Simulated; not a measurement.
Pd (Pm-3m, No. 221): coordinates from a relaxation with DFT, PBEsol, plane waves (420 eV) with PAW, scalar-relativistic; the starting structure was generated, so it need not be a known form of this composition.

Space group Pm-3m (No. 221). a = 2.564 Å, b = 2.564 Å, c = 2.564 Å, α = 90.00°, β = 90.00°, γ = 90.00°
| atom | site | symmetry | x | y | z |
| --- | --- | --- | --- | --- | --- |
| Pd | 1a | m-3m | 0.0000 | 0.0000 | 0.0000 |

> What will a projected-potential map along [001] show? Computed as the sum of neutral-atom potentials (tabulated electron scattering factors, B = 0.8 Å²) projected along the beam and smoothed by 0.25 Å; brighter is more positive.

The columns repeat on a square net with a repeat of 2.56 Å (plane group p4mm). All columns are alike (Pd). The shortest distance between visible columns is 2.56 Å in projection. Along the beam the structure repeats every 2.56 Å (by the cell; the image doesn't show it).

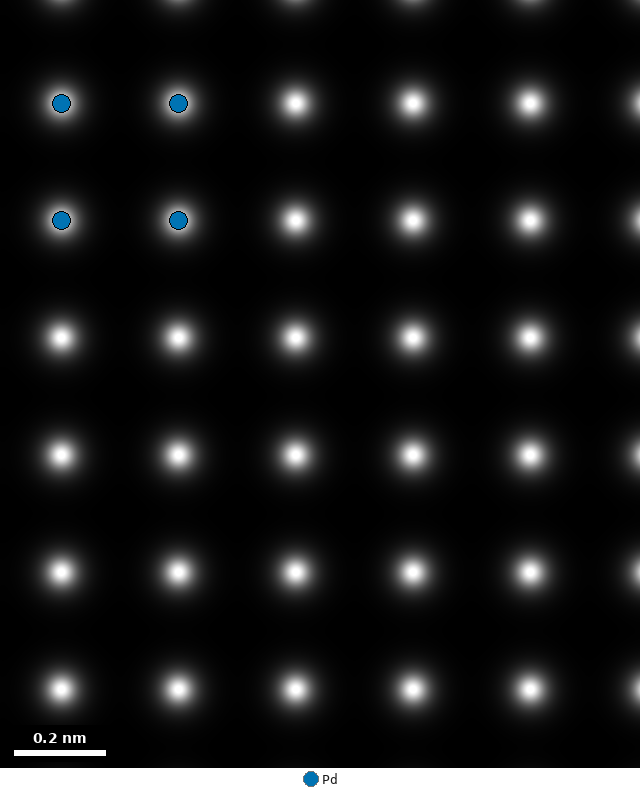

The simulated image, with the columns of the model marked in one corner.

> What mean inner potential do neutral atoms give for this crystal?

About 22 V (the sum of the forward scattering factors over the cell volume; bonding usually lowers the true value).

The PBEsol relaxation behind this (2 atoms in its input) took 5.4 s on 2 threads of Arm Neoverse V2. The host was shared with other jobs. The program was a development build.
